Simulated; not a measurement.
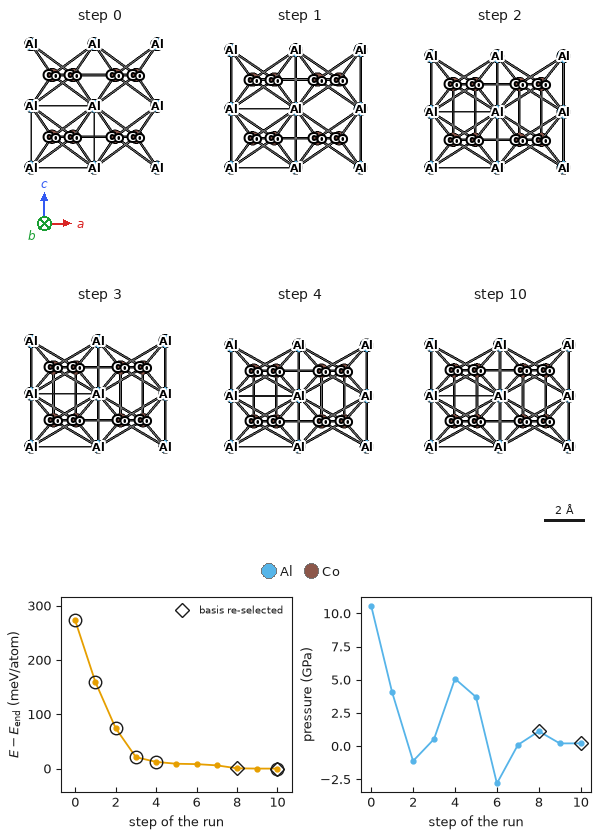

Frames of a relaxation of a crystal of AlCo$_{2}$ (a generated structure, set up in P6/mmm) (coarse preliminary run), marked on the history of the run. A ball-and-stick model of the cell of the calculation, repeated 2 × 1 × 2 with one cell outlined, seen along the b axis.

Level of theory: DFT PBE, scalar-relativistic, plane waves, PAW.

Input
```yaml
crystal:
  lattice:
    - [3.67311285, 0.0, 0.0]
    - [-1.83655642, 3.18100904, 0.0]
    - [0.0, 0.0, 3.11352316]
  atoms:
    - { symbol: Al, position: [0.0, 0.0, 0.0] }
    - { symbol: Co, position: [0.33333333, 0.66666667, 0.5], spin: 3.0 }
    - { symbol: Co, position: [0.66666667, 0.33333333, 0.5], spin: 3.0 }
basis:
  ecutwfc: 420
kpoints:
  mp_grid: { grid: [6, 6, 6] }
hamiltonian:
  xc: pbe
scf:
  occupations: { method: gaussian, width: 0.1 }
  lower_state_search: "off"
output:
  forces: true
  stress: true
  eigenvalues: true
  populations: true
magnetization:
  spin_polarized: true
relax:
  adjacent_minimum: "off"
  f_tol: 0.04
  max_steps: 70
  cell: { stress_tol: 0.4 }
```

Command:
```bash
dft run input.yaml --threads 1 --pin off --max-ram 2560MiB --backend cpu --events-out ev --progress --plain --runs-dir out
```

### What happens along the run?

No atom moves by more than 0.005 Å relative to the cell. The drawn cell changes as follows: a = b 3.673 → 4.013 Å (+9.2 %), c 3.114 → 2.565 Å (−17.6 %); the volume changes by −1.7 %. Among the contacts that change: Al1–Al1 3.114 → 2.565 Å, Co2–Co2 3.114 → 2.565 Å, Co2–Co3 2.121 → 2.317 Å, Al1–Co2 2.631 → 2.648 Å. The space group stays P6/mmm (No. 191). The energy falls by 273 meV per atom in 8 accepted moves (10 points after the start). All forces vanish by symmetry, so only the cell relaxes. Pressure: 10.59 GPa at the start and 0.21 GPa at the end. The SCF was repeated twice at an unchanged geometry on a basis and grid sized afresh for the cell, which shifted the energy by 5.4 meV per atom at most. Cost: 46 s on 1 thread of Arm Neoverse V2, with other jobs on the host, peak memory 0.32 GiB. Energy changes below include the shifts from bases selected anew. From step 0 to 1: volume +0.4 %, energy −113 meV per atom. From step 1 to 2: volume −0.9 %, energy −84.9 meV per atom. From step 2 to 3: volume −2.8 %, energy −53.3 meV per atom. From step 3 to 4: volume −2.0 %, energy −8.7 meV per atom. From step 4 to 10: volume +3.7 %, energy −12.4 meV per atom.
